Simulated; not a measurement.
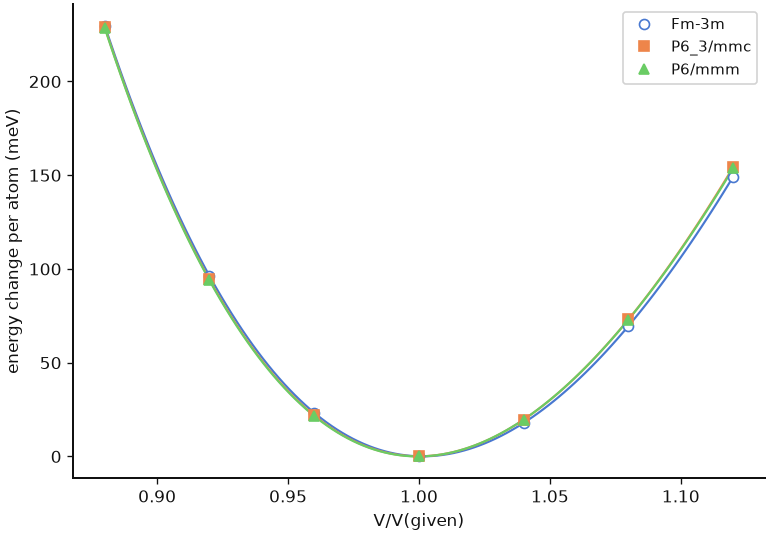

The plot gives the computed energy change per atom against V/V(given), with one curve for each structure, for Mo. Each energy curve has its own zero, so the curves don't rank the structures.

Computed with an electronic-structure code: plane-wave DFT, scalar-relativistic PAW made under PBE with cores redone for the functional, no dispersion; the given relaxed cell is scaled uniformly, energy at zero smearing counts from the unscaled cell, pressure at the given Fermi-Dirac smearing is positive in compression. Level: LDA, no spin polarisation.

- wave cutoff: 420 eV
- smearing width: 0.1 eV

Settings that differ: Fm-3m: k mesh 15×15×15; P6_3/mmc: k mesh 15×15×8; P6/mmm: k mesh 9×9×14; V(given) differs: Fm-3m 15.24 Å³/atom, P6_3/mmc 15.32 Å³/atom, P6/mmm 15.34 Å³/atom.

The numbers behind the figure:

Fm-3m:
```
V/V(given)  energy change per atom (meV)
      0.88                           230
      0.92                            96
      0.96                            23
      1.00                             0
      1.04                            18
      1.08                            70
      1.12                           149
```

P6_3/mmc:
```
V/V(given)  energy change per atom (meV)
      0.88                           229
      0.92                            94
      0.96                            22
      1.00                             0
      1.04                            20
      1.08                            73
      1.12                           154
```

P6/mmm:
```
V/V(given)  energy change per atom (meV)
      0.88                           229
      0.92                            94
      0.96                            22
      1.00                             0
      1.04                            20
      1.08                            73
      1.12                           154
```

Cost: 21 timed runs behind this took 0.71 to 3.8 s of wall time each (median 1.8 s), on 2 threads of Arm Neoverse N1 or Arm Neoverse V1 (where recorded). Some hosts were shared, so the times are rough. The program was a development build.
